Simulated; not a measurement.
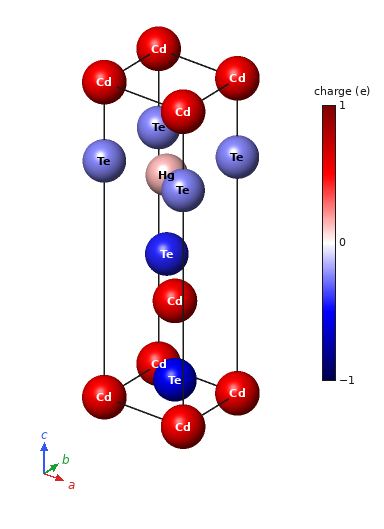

A spheres-only rendering, viewed slightly off an axis. The wireframe shows the simulation cell. The atoms of this Cd2HgTe3 cell are coloured by their Bader charge.

Level of theory: DFT PBE, scalar-relativistic, plane waves, PAW. Settings were a plane-wave cutoff of 420 eV, k-points on a 12×12×4 grid, Gaussian smearing of 0.1 eV, no spin polarisation.

Summarise the charge transfer.

Most positive: Cd; most negative: Te. Charges: about Cd +0.5 e; Hg +0.1 e; Te -0.5 to -0.2 e.

The structure was taken from a structure type filled with these elements by a generator (whether the compound takes this form wasn't checked). Earlier steps of the study may have refined or changed the cell and positions. It went into a calculation with the program.

Time and hardware: a run of the PBE single point behind this (6 atoms in its input) needed 6.1 min of wall time on one thread of Arm Neoverse V2, with a peak memory of 1.4 GiB. The host was shared, and the program was a development build.
